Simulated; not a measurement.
```xyz
30
Lattice="-2.7153 4.7030 0.0000 5.4306 0.0000 0.0000 0.0000 0.0000 -17.7031" Properties=species:S:1:pos:R:3 pbc="T T T"
K     0.0000    3.1354  -12.3095
K     0.0000    0.0000   -6.4084
K     2.7153    1.5677   -0.5074
K     0.0000    3.1354  -17.1958
K     0.0000    0.0000  -11.2948
K     2.7153    1.5677   -5.3936
Ta    2.7153    1.5677  -14.5973
Ta    0.0000    3.1354   -8.6961
Ta    0.0000    0.0000   -2.7951
Ta    0.0000    0.0000  -14.9080
Ta    2.7153    1.5677   -9.0070
Ta    0.0000    3.1354   -3.1058
O     3.1429    3.1012  -15.9077
O     0.4277    4.6688  -10.0067
O     0.4277    1.5335   -4.1055
O     3.8294    0.4306  -15.9077
O     1.1142    1.9982  -10.0067
O    -1.6011    3.5659   -4.1055
O     1.1734    1.1713  -15.9077
O    -1.5419    2.7390  -10.0067
O     1.1734    4.3066   -4.1055
O     2.2876    3.1695  -13.5976
O     2.2876    0.0342   -7.6964
O    -0.4277    1.6018   -1.7955
O     4.3163    1.1371  -13.5976
O     1.6011    2.7048   -7.6964
O    -1.1142    4.2724   -1.7955
O     1.5418    0.3964  -13.5976
O     4.2572    1.9640   -7.6964
O     1.5419    3.5317   -1.7955
```

Space group R-3; a structure from a database of computed crystals, not necessarily the ambient phase; started from the NaNbO3-148 prototype, which need not be the ambient phase.

The calculation used DFT, PBEsol, plane waves, PAW.

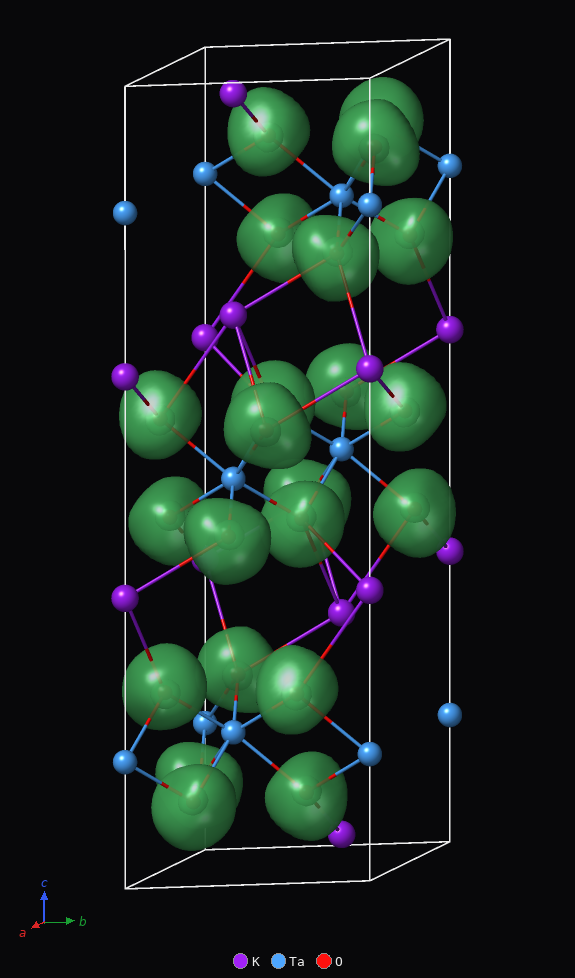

KTaO₃. Isosurface of the electron localisation function at 0.65 (green), seen slightly off an axis. Core shells and regions of very low density are left out. Sticks mark near contacts.

Question: Describe the localisation domains.

Answer: The ELF exceeds this value in 18 regions wrapped around O (the valence shell of each), counted in one cell of 30 atoms. Any copies at cell faces, edges or corners count once.

Values along the shortest contacts:
Ta–O (1.94 Å): the ELF peaks at about 0.80 in the valence shell of O, 0.6 Å from its nucleus, and drops to about 0.25 between the two atoms; no localised pair shows between them. K–O (2.63 Å): the ELF is about 0.05 at the midpoint (an ionic contact with no shared pair).

Question: Metal or insulator at this level of theory?

Answer: It is gapped, with a Kohn–Sham gap of 4.6 eV on the k-point mesh, an upper bound to the gap of this method.

Run time: the PBEsol relaxation behind this (10 atoms in its input) needed 1.7 min of wall time on 4 threads of Arm Neoverse V1, with a peak memory of 0.67 GiB. Command: `dft run input.yaml --threads 4 --pin off --max-ram 4608MiB --backend cpu --events-out ev --progress --plain --runs-dir out`. The host was shared, and the program was a development build.
